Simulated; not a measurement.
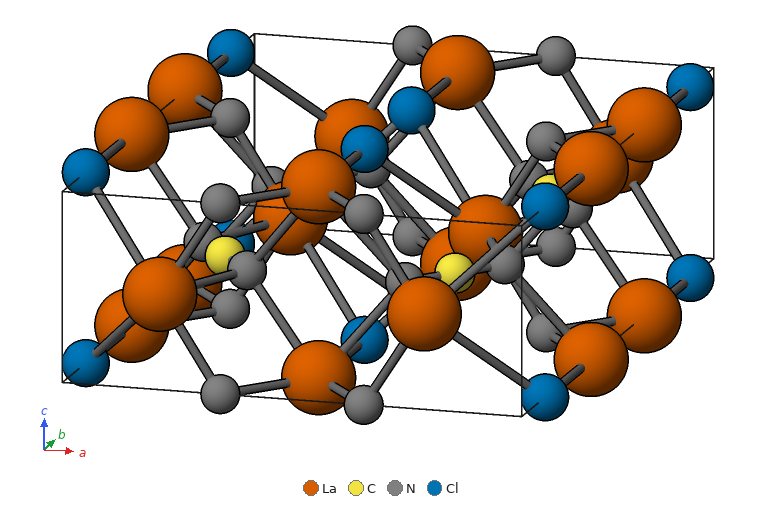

The image is a ball-and-stick drawing of a crystal, viewed slightly off an axis. The outline marks the conventional unit cell.

The cell measures a = 9.63 Å, b = 13.39 Å, c = 3.96 Å, α = 90.00°, β = 90.00°, γ = 90.00°.

The composition is La₂CN₃Cl.

Question: Lattice type?

Answer: Base-centred orthorhombic.

Question: How many neighbours does C have, and of what kind?

Answer: Two N in a linear arrangement at about 1.2 Å.

Question: What kind of network do the bonds form?

Answer: The bonds build a three-dimensional framework.

Starting structure: a structure as deposited in the Crystallography Open Database. Earlier steps of the study may have refined or changed the cell and positions. It was run through an electronic-structure code as a DFT input.

Timing: the run behind this (14 atoms in its input) took 52 s of wall time on one thread of Arm Neoverse V1. The host was shared with other jobs. The program was a development build.
